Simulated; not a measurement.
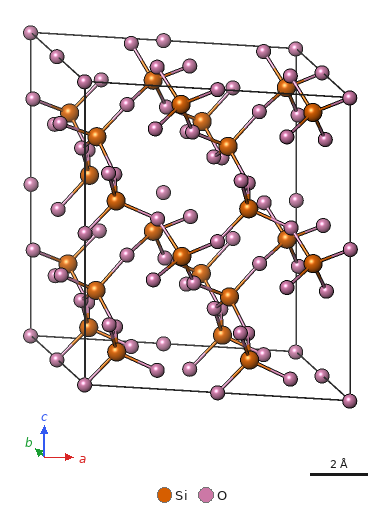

Starting structure of a defect cell of composition Si₂₃O₄₇. The picture is a ball-and-stick view of the cell of the calculation (origin shifted), seen slightly off an axis.

Computed with an electronic-structure code, DFT, PBEsol, PAW, plane waves.

(plane-wave cutoff 420 eV; k-point mesh 1 × 1 × 1; mesh shifted by (0.25, 0.25, 0.25); collinear spin; atoms relaxed in a fixed cell; force threshold 0.03 eV/Å; at most 80 steps)

```
CELL_PARAMETERS angstrom
9.90164 0.00000 0.00000
-4.95082 8.57507 0.00000
0.00000 0.00000 10.88588
ATOMIC_POSITIONS crystal
Si 0.23896 0.00314 0.16790
Si 0.23248 0.99688 0.66499
Si 0.23404 0.49917 0.16456
Si 0.23694 0.49813 0.66609
Si 0.73428 0.99682 0.16343
Si 0.73856 0.00139 0.66989
Si 0.73046 0.49804 0.16950
Si 0.73813 0.50348 0.66674
Si 0.00015 0.23918 0.33351
Si 0.99854 0.23490 0.83238
Si 0.00576 0.73999 0.33145
Si 0.00228 0.73722 0.83330
Si 0.50267 0.23349 0.33496
Si 0.50084 0.23592 0.83460
Si 0.49950 0.73298 0.33524
Si 0.49932 0.73815 0.83304
Si 0.26542 0.26183 0.00118
Si 0.26556 0.76034 0.00041
Si 0.26330 0.76511 0.49832
Si 0.76161 0.26487 0.99885
Si 0.76439 0.26519 0.50143
Si 0.76510 0.76409 0.99983
Si 0.76200 0.75959 0.49824
O 0.20787 0.13245 0.10748
O 0.20684 0.13568 0.60670
O 0.20466 0.63250 0.10637
O 0.20827 0.63517 0.60916
O 0.70573 0.13319 0.10717
O 0.70818 0.13506 0.60939
O 0.71055 0.63534 0.10732
O 0.70749 0.63232 0.60732
O 0.36682 0.07210 0.27369
O 0.36528 0.07070 0.77484
O 0.36936 0.57832 0.27438
O 0.36744 0.57120 0.77244
O 0.86710 0.07385 0.27464
O 0.86717 0.07238 0.77146
O 0.86396 0.57271 0.27370
O 0.87231 0.57672 0.77156
O 0.42966 0.29581 0.44123
O 0.42687 0.29303 0.94043
O 0.42889 0.79445 0.43932
O 0.42589 0.79398 0.94038
O 0.92761 0.29231 0.94073
O 0.92615 0.79581 0.44149
O 0.92420 0.79604 0.94243
O 0.13310 0.20434 0.39478
O 0.12966 0.20177 0.89134
O 0.13374 0.70814 0.39245
O 0.13411 0.70735 0.89372
O 0.63384 0.20411 0.39182
O 0.62902 0.20389 0.89526
O 0.63442 0.70734 0.39302
O 0.63148 0.70285 0.89355
O 0.06980 0.36790 0.22780
O 0.07551 0.36700 0.72638
O 0.07695 0.86800 0.22667
O 0.07172 0.86500 0.72505
O 0.57318 0.36796 0.22769
O 0.57142 0.36397 0.72692
O 0.57745 0.87003 0.22620
O 0.57252 0.86674 0.72669
O 0.29268 0.42754 0.06140
O 0.29640 0.42641 0.56127
O 0.29267 0.92855 0.06245
O 0.29423 0.92659 0.55829
O 0.78986 0.42332 0.05777
O 0.79132 0.42431 0.55982
O 0.79376 0.92621 0.05761
O 0.79098 0.92667 0.56066
```

Q: What does the optimiser find from here?

A: Over 37 geometry steps the energy falls by 9.094 eV per cell of the calculation. Largest force component: 2.5 eV/Å at the start, 0.015 eV/Å at the end. The largest move is that of O47, 2.79 Å along [−3 1 1]. Largest moves by element: O 2.79 Å, Si 1.12 Å. The cell stays as it was. Near-neighbour distances that change, for instance: Si21–O47 4.152 → 1.639 Å, Si9–O51 3.524 → 1.626 Å, Si21–O40 3.537 → 1.642 Å, Si9–Si13 4.898 → 3.070 Å. New near contacts form, among them: Si21–O40 (3.54 → 1.64 Å), Si21–O47 (4.15 → 1.64 Å), Si9–O51 (3.52 → 1.63 Å). Near contacts open, among them: Si21–O51 (1.64 → 2.96 Å). Bond angles that change, for instance: Si3–O55–Si9 142.8° → 172.5°, Si7–O59–Si13 142.7° → 115.7°, Si4–O27–Si19 142.9° → 164.3°. The run took 34 s on 1 × NVIDIA GB200 with 8 threads of Arm Neoverse-V2, peak memory 1.8 GiB.

Step by step:

```tsv
step	E − E(0), meV/atom	largest force component, eV/Å
0	0.00	2.4649
1	-13.40	1.7333
2	-24.09	0.6430
3	-27.14	0.6093
4	-29.55	0.5571
5	-31.62	0.5241
6	-33.10	0.3464
7	-34.37	0.5649
8	-39.53	1.5240
9	-46.29	2.2076
10	-55.17	2.8093
11	-65.66	3.1661
13	-86.20	2.0579
14	-92.92	0.9388
16	-95.51	0.2901
17	-95.92	0.3434
19	-97.00	0.4839
20	-98.65	0.8584
21	-100.94	0.6502
23	-104.20	1.0691
24	-107.51	1.7627
26	-113.75	0.5538
27	-115.49	0.5321
28	-118.31	0.9275
30	-127.61	0.8263
31	-128.89	0.5502
33	-129.86	0.0520
34	-129.86	0.0493
36	-129.91	0.0149
37	-129.91	0.0153
```

The end point in the same view:

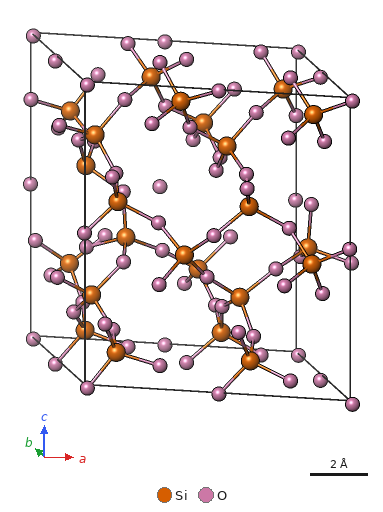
